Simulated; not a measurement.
**Run report: H$_{17}$O$_{8}$F, molecular dynamics (part 2 of 2)**

H$_{17}$O$_{8}$F (disordered cell, 26 atoms in the cell); DFT PBEsol, scalar-relativistic, plane waves, PAW, no spin polarisation; cutoff 420 eV, 1×1×1 k-mesh, Fermi–Dirac smearing of 0.05 eV. It belongs to a series of runs on one base structure; here: dynamics from the start.

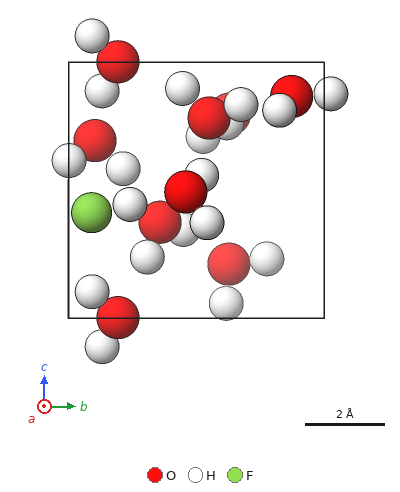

Fig. 1: The geometry at step 73 of the log (spheres-only view of the cell of the calculation, along the a axis).

Output, continued:
```
md step    63: t =    31.50 fs  T =   174.5 K  F+E_penalty+E_count = -5557.20615369 eV  E_kin = 0.586528 eV  (5 SCF iters)
md step    64: t =    32.00 fs  T =   174.2 K  F+E_penalty+E_count = -5557.20003183 eV  E_kin = 0.585451 eV  (5 SCF iters)
md step    65: t =    32.50 fs  T =   171.2 K  F+E_penalty+E_count = -5557.20864751 eV  E_kin = 0.575298 eV  (5 SCF iters)
md step    66: t =    33.00 fs  T =   170.9 K  F+E_penalty+E_count = -5557.22753831 eV  E_kin = 0.574254 eV  (5 SCF iters)
md step    67: t =    33.50 fs  T =   181.1 K  F+E_penalty+E_count = -5557.25504829 eV  E_kin = 0.608795 eV  (5 SCF iters)
md step    68: t =    34.00 fs  T =   197.7 K  F+E_penalty+E_count = -5557.28662854 eV  E_kin = 0.664471 eV  (5 SCF iters)
md step    69: t =    34.50 fs  T =   203.8 K  F+E_penalty+E_count = -5557.31505258 eV  E_kin = 0.684845 eV  (6 SCF iters)
md step    70: t =    35.00 fs  T =   214.7 K  F+E_penalty+E_count = -5557.33532132 eV  E_kin = 0.721629 eV  (7 SCF iters)
md step    71: t =    35.50 fs  T =   200.3 K  F+E_penalty+E_count = -5557.34439534 eV  E_kin = 0.673050 eV  (6 SCF iters)
md step    72: t =    36.00 fs  T =   213.4 K  F+E_penalty+E_count = -5557.34295728 eV  E_kin = 0.717045 eV  (5 SCF iters)
md step    73: t =    36.50 fs  T =   211.9 K  F+E_penalty+E_count = -5557.32896106 eV  E_kin = 0.712177 eV  (5 SCF iters)
md step    74: t =    37.00 fs  T =   208.5 K  F+E_penalty+E_count = -5557.30532605 eV  E_kin = 0.700840 eV  (5 SCF iters)
md step    75: t =    37.50 fs  T =   200.6 K  F+E_penalty+E_count = -5557.28282535 eV  E_kin = 0.674062 eV  (5 SCF iters)
md step    76: t =    38.00 fs  T =   206.5 K  F+E_penalty+E_count = -5557.27207284 eV  E_kin = 0.694030 eV  (5 SCF iters)
md step    77: t =    38.50 fs  T =   205.2 K  F+E_penalty+E_count = -5557.27885591 eV  E_kin = 0.689757
[...]
SCF iter   3: F=—  HF=-5557.228557 eV  |F-HF|=—  |Δ(HF+E_count)|=   4.11e-6  Δρ=3.15e-4  dr2=9.71e-5  ethr=6.50e-7  ⟨swp⟩=2.0  Hψ=84  notcnv=0
SCF iter   4: F=—  HF=-5557.228507 eV  |F-HF|=—  |Δ(HF+E_count)|=   5.05e-5  Δρ=4.50e-5  dr2=5.16e-6  ethr=1.35e-7  ⟨swp⟩=3.0  Hψ=97  notcnv=0
SCF iter   5: F=—  HF=-5557.228505 eV  |F-HF|=—  |Δ(HF+E_count)|=   1.37e-6  Δρ=2.96e-5  dr2=1.87e-6  ethr=7.16e-9  ⟨swp⟩=2.0  Hψ=92  notcnv=0
SCF iter   6: F=—  HF=-5557.228505 eV  |F-HF|=—  |Δ(HF+E_count)|=   8.45e-8  Δρ=6.36e-6  dr2=8.90e-8  ethr=2.60e-9  ⟨swp⟩=2.0  Hψ=91  notcnv=0
SCF iter   7: F=-5557.228505 eV  HF=-5557.228505 eV  |F-HF|=1.50e-8  |Δ(HF+E_count)|=   7.64e-8  Δρ=3.42e-6  dr2=2.37e-8  ethr=3.61e-11  ⟨swp⟩=5.0  Hψ=182  notcnv=0
SCF 301 converged in 7 iterations: F = -5557.228505 eV  dr2 = 2.37e-8
md step   300: t =   150.00 fs  T =   249.9 K  F+E_penalty+E_count = -5557.22850541 eV  E_kin = 0.839713 eV  (7 SCF iters)
```

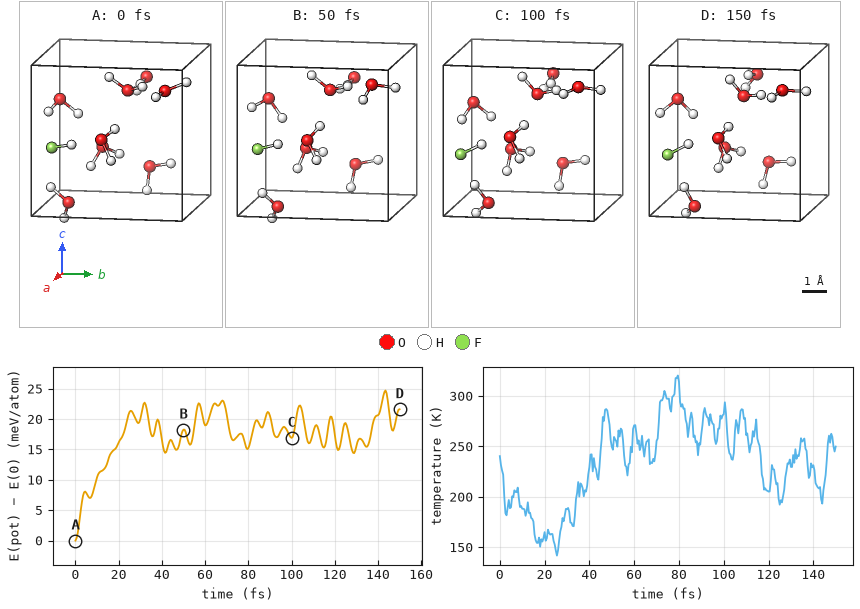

Fig. 2: Frames of the molecular dynamics (ball-and-stick, simulation cell, seen slightly off an axis) above the curves, on which the letters mark them. The trajectory kept here has 301 frames over 150 fs. The temperature starts at 240 K, ranges from 142 to 320 K and averages 252 K over the second half. The potential energy ends 21.6 meV/atom above its first value. With the common drift removed, the root-mean-square displacement is 0.43 Å, and H5 has moved furthest (1.14 Å).

```
SCF converged after 7 iterations
Free energy (F): -5557.228505 eV
Harris-Foulkes:  -5557.228505 eV  (|F-HF|=1.50e-8)
Internal energy: -5557.228505 eV  (E = F + TS)
E sigma→0 (E₀):  -5557.228505 eV
Fermi energy:    -0.505890 eV
--- Per-component energies (eV) ---
  E_band       = -723.722156
  E_kinetic    = 1835.688852
  E_local      = -6324.801087  (includes V_loc(G=0)·N_el)
  E_nonlocal   = 491.035979
  E_hartree    = 2337.631301
  E_xc         = -802.283444
  E_vxc        = -1031.712483  (∫ρ·V_xc dr)
  E_paw        = -1427.010863  (= ΣΔE_a)
  E_vpaw       = -369.197133  (= ΣTr[D̂ρ^β])
  E_aug_tail   = 0.002735  (compensation charges beyond the density's cutoff)
  E_ewald      = -1667.816724
  E_core_change = 0.324746  (= ΣΔE_core)
  E_smearing   = -0.000000  (= −TS)
  E_closure    = -0.000000  (closes the sum)
  Σ components = -5557.228505   (vs F -5557.228505, Δ=0.00e0)
--- Forces (eV/Å), atoms counted from 1 ---
  atom   1  O     -0.60136766     1.30206315     0.00377632
  atom   2  H     -0.09971891     0.19451133    -0.17375296
  atom   3  H      0.56455919    -1.65856928     0.12388834
  atom   4  O      0.68631100     1.28425381     0.07300457
  atom   5  H      0.10589256    -0.48154802     0.36580198
  atom   6  H     -0.96024492    -0.92162328    -0.69100346
  atom   7  O      0.14964674    -0.15756452     0.45565268
  atom   8  H     -0.11618820     0.41473386     0.04969161
  atom   9  H      0.02608410    -0.12020272    -1.00511801
  atom  10  O     -0.49314063    -2.24294119     1.83448409
  atom  11  H     -0.13108146     0.39952828     0.29881092
  atom  12  H      0.45070750     1.12315163    -1.59518326
  atom  13  O      1.26371939    -1.93908891    -0.04856809
  atom  14  H     -0.29492131     0.92740670    -0.87066293
  atom  15  H     -0.96303594     1.19992132     0.90549346
  atom  16  O      0.38869978     0.24461027     0.80023299
  atom  17  H     -0.03383491     0.22540771    -0.02304952
  atom  18  H     -0.13144857    -0.34185875    -0.17900368
  atom  19  O     -0.09789323    -0.17470294     0.08424335
  atom  20  H      0.45668708    -0.11032868    -0.09611971
  atom  21  H     -0.21199582     0.10768342    -0.02514122
  atom  22  O     -1.42120178     0.23579799     0.56061180
  atom  23  H      0.90264246    -0.14844405    -0.75185404
  atom  24  H      0.32471595     0.28082802     0.14923309
  atom  25  F     -0.11051580     0.32228397     0.25165958
  atom  26  H      0.34692535     0.03469264    -0.49712367
  max |Σ_I F_I| component: 4.24e-6 eV/Å
--- MD trajectory: 300 steps, t = 0.0 → 150.0 fs ---
  final state: T = 249.9 K   F+E_penalty+E_count = -5557.22850541 eV   E_kin = 0.839713 eV
```

Trajectory as extended XYZ (Å, eV, eV/Å), 4 of the 301 frames kept, from step=0 to step=300:
```
26
Lattice="6.4951 0.0000 0.0000 0.0000 6.4951 0.0000 0.0000 0.0000 6.4951" Properties=species:S:1:pos:R:3:forces:R:3 step=0 time_fs=0.0 energy=-5557.79065 temperature=240.4
O    -0.7280    5.6216    5.4455    0.0178   0.4793   0.2132
H     0.2314    5.4084    5.3405   -0.0569  -0.0296  -0.0233
H    -0.8484    6.5246    5.8274    0.0396  -0.3725  -0.1357
O     4.1813    1.1621    0.2390   -0.2084  -0.5490   0.0072
H     4.2423    0.4118    0.8771    0.1544   0.5058  -0.2772
H     3.5891    0.8634   -0.5436    0.1426   0.1832   0.0924
O     0.9571    4.0552    1.3186   -0.0064  -0.0268   0.0114
H     1.1149    4.9956    1.5061   -0.0545   0.0014   0.0173
H     1.0659    3.9544    0.3086   -0.0151   0.0046   0.0645
O     6.1436    2.9469    3.3243   -0.0742  -0.0625  -0.0886
H     5.3083    3.3710    3.6555   -0.0346  -0.0420   0.1054
H     6.4575    3.4234    2.4892   -0.0584  -0.1423   0.1433
O     2.9986    0.5678    4.4561    0.2087   0.0200  -0.1382
H     2.7842    1.3160    3.8214    0.0355  -0.0839   0.0602
H     3.8320    0.2346    4.0505   -0.1141   0.0260   0.0237
O     4.0801    3.6995    5.1160    0.5522  -0.3398   0.4516
H     4.7030    4.4484    5.4066   -0.2554  -0.0703  -0.2047
H     4.3168    2.9414    5.7100   -0.2774   0.3309  -0.2810
O     2.8594    2.3792    2.4464    0.0375  -0.0679  -0.1354
H     2.1902    2.9843    2.0399    0.0261  -0.0194   0.0177
H     3.3303    1.9669    1.6781   -0.1101   0.1714   0.0830
O     1.4217    4.0066    5.2580    0.0328   0.0335   0.0318
H     2.4135    3.9249    5.1100   -0.0799  -0.0168  -0.0135
H     0.9364    3.4949    4.5645    0.0399  -0.0204   0.0356
F     5.3138    0.6554    2.7729    0.0385   0.1088  -0.0021
H     5.6698    1.5731    2.9879    0.0197  -0.0219  -0.0585
26
Lattice="6.4951 0.0000 0.0000 0.0000 6.4951 0.0000 0.0000 0.0000 6.4951" Properties=species:S:1:pos:R:3:forces:R:3 step=100 time_fs=50.0 energy=-5557.31562 temperature=249.7
O    -0.8187    5.6543    5.6588   -1.4506   1.5759   0.4080
H    -0.0611    5.4251    5.1279    1.4682  -0.4343  -0.5839
H    -0.9802    6.6445    5.5303    0.1924  -1.3160   0.1242
O     4.3141    1.3438    0.0345    0.3101   1.2404   0.2211
H     4.7486    0.7626    0.6734   -0.1013  -0.5376   0.4373
H     3.6426    0.9710   -0.5930   -0.3844  -0.5362  -0.4083
O     1.1520    4.0949    1.4052   -0.2550  -0.5467   0.1821
H     0.9522    5.0311    1.5835    0.1862  -0.1144  -0.4858
H     1.2820    3.9228    0.4229   -0.3892   0.7609   0.0300
O     5.9240    2.9193    3.2101   -0.9715  -0.6818   1.8136
H     5.0937    3.3074    3.6981    0.8421  -0.2686  -0.5550
H     6.2734    3.3835    2.4376    0.2294   0.7236  -0.7824
O     2.9418    0.6914    4.4297    0.2806  -0.4650  -0.2080
H     2.8969    1.2696    3.5994   -0.1343   0.3673   0.2558
H     3.6722    0.0998    4.1550   -0.1750  -0.0844  -0.0134
O     4.0973    3.5584    5.0866   -0.0229   0.4300  -0.3472
H     4.5827    4.4040    5.3541    0.0136  -0.5734   0.3302
H     4.2623    2.7949    5.7208    0.2233   0.6882  -0.1583
O     2.9581    2.3117    2.3540    1.1534  -1.0643   0.3537
H     2.2556    2.9017    2.0821   -0.8769   1.0097  -0.5096
H     3.4724    2.0358    1.5549   -0.3803   0.1282   0.1343
O     1.3986    4.0867    5.1759    1.0284  -0.7367  -0.4946
H     2.4208    3.9944    5.0193   -1.2576  -0.1133   0.1970
H     0.9762    3.3936    4.5938    0.2907   0.5809   0.4066
F     5.2581    0.6530    2.6459   -0.0671  -0.5857  -0.2010
H     5.5331    1.5753    2.9329    0.2477   0.5532  -0.1465
26
Lattice="6.4951 0.0000 0.0000 0.0000 6.4951 0.0000 0.0000 0.0000 6.4951" Properties=species:S:1:pos:R:3:forces:R:3 step=200 time_fs=100.0 energy=-5557.35096 temperature=282.0
O    -0.8196    5.6327    5.5895   -1.6564   0.8772   0.3696
H    -0.0166    5.1444    5.4170    1.5066  -0.1687  -0.3998
H    -0.7452    6.6131    5.5084    0.4385  -0.7782  -0.0449
O     4.6556    1.5660    0.3019   -0.0332  -0.6456   0.3045
H     5.0041    1.0377    1.1177   -0.2535   0.4426  -0.7576
H     4.1241    0.9334   -0.2382   -0.1193   0.1992  -0.0127
O     0.8351    4.0509    1.4333   -0.0958  -0.2898   0.5350
H     0.8316    5.0091    1.5943   -0.0666  -0.0011  -0.1238
H     0.8889    3.8982    0.4525    0.0864   0.0356  -0.1128
O     5.9946    2.7466    3.4029   -0.4400  -0.2516  -0.8804
H     5.1383    3.1922    3.7805    0.3639  -0.4911   0.3044
H     6.2344    3.2065    2.5321    0.1949  -0.0322   0.4902
O     3.0756    0.6205    4.3218    0.9784  -0.5917  -0.8592
H     2.7502    1.3219    3.6823    0.2582  -0.2089   0.3286
H     3.7784    0.2522    3.6932   -0.8463   0.2841   1.1116
O     4.1377    3.5824    4.9564   -0.7208   0.1964  -0.3403
H     4.5099    4.4675    5.2114    0.2090   0.0670   0.2994
H     4.2658    2.9535    5.7053    0.3188   0.0765   0.0290
O     2.9647    2.2310    2.3469   -0.3647   0.8936  -1.0701
H     2.2647    2.9018    2.1403    0.2021  -0.1465  -0.0488
H     3.4780    2.1395    1.4837   -0.2988  -0.1572   0.6269
O     1.2640    3.7160    5.3516    0.6026   0.5954   0.3889
H     2.2054    3.7930    5.0880    0.6452   0.2525   0.3844
H     0.9218    3.2305    4.6010   -1.2596  -0.7569  -0.7726
F     5.4311    0.5178    2.4918    0.1523   0.5684   0.4755
H     5.6314    1.4563    2.9767    0.1981   0.0310  -0.2250
26
Lattice="6.4951 0.0000 0.0000 0.0000 6.4951 0.0000 0.0000 0.0000 6.4951" Properties=species:S:1:pos:R:3:forces:R:3 step=300 time_fs=150.0 energy=-5557.22851 temperature=249.9
O    -0.6573    5.4761    5.4649   -0.6014   1.3021   0.0038
H     0.2708    5.1902    5.3014   -0.0997   0.1945  -0.1738
H    -0.7768    6.4857    5.4353    0.5646  -1.6586   0.1239
O     4.7392    1.4900    0.1611    0.6863   1.2843   0.0730
H     5.0083    1.0902    1.0154    0.1059  -0.4815   0.3658
H     4.0511    0.9837   -0.2651   -0.9602  -0.9216  -0.6910
O     0.5924    3.9037    1.4281    0.1496  -0.1576   0.4557
H     0.5925    4.8673    1.4792   -0.1162   0.4147   0.0497
H     0.7175    3.6809    0.4833    0.0261  -0.1202  -1.0051
O     5.9398    2.7347    3.3337   -0.4931  -2.2429   1.8345
H     5.0339    3.0022    3.6800   -0.1311   0.3995   0.2988
H     6.1888    3.1580    2.5135    0.4507   1.1232  -1.5952
O     3.2294    0.4732    4.4813    1.2637  -1.9391  -0.0486
H     2.9362    1.0857    3.8001   -0.2949   0.9274  -0.8707
H     3.8052   -0.1802    3.9577   -0.9630   1.1999   0.9055
O     4.0325    3.4700    4.8437    0.3887   0.2446   0.8002
H     4.5373    4.3139    5.0050   -0.0338   0.2254  -0.0230
H     4.4060    2.9449    5.6016   -0.1314  -0.3419  -0.1790
O     2.7206    2.3991    2.3640   -0.0979  -0.1747   0.0842
H     1.9422    2.9524    2.0827    0.4567  -0.1103  -0.0961
H     3.2886    2.2431    1.5824   -0.2120   0.1077  -0.0251
O     1.2903    3.5244    5.3076   -1.4212   0.2358   0.5606
H     2.2263    3.3290    5.4268    0.9026  -0.1484  -0.7519
H     0.8426    2.9458    4.6399    0.3247   0.2808   0.1492
F     5.5486    0.4806    2.4866   -0.1105   0.3223   0.2517
H     5.6770    1.3957    2.9920    0.3469   0.0347  -0.4971
```

Key numbers:

| quantity | value |
| --- | --- |
| outcome | finished |
| mean temperature over the second half | 252 K |
| trajectory | 300 steps, 150 fs |
| ensemble | nvt_langevin |
| temperature in the input | 250.0 K |
| time step | 0.5 fs |
| electrons treated | 72 |
| potential energy (free energy of the electrons) (last step) | −5557.2285 eV |
| Fermi energy (last step) | −0.506 eV |
| largest force (length of the vector) (last step) | 2.939 eV/Å |
| hardware | 1 thread of Arm Neoverse V2, 24 GiB of memory available, shared host |
| wall time | 5.5 min |
| peak memory | 0.35 GiB |

Remarks:

The input asks for low accuracy. The k-point mesh may be coarse for a cell of this size, so the results may not be converged. So short a trajectory is not equilibrated. The logged temperature at the start can lie below the typed one, since it is counted over all degrees of freedom.
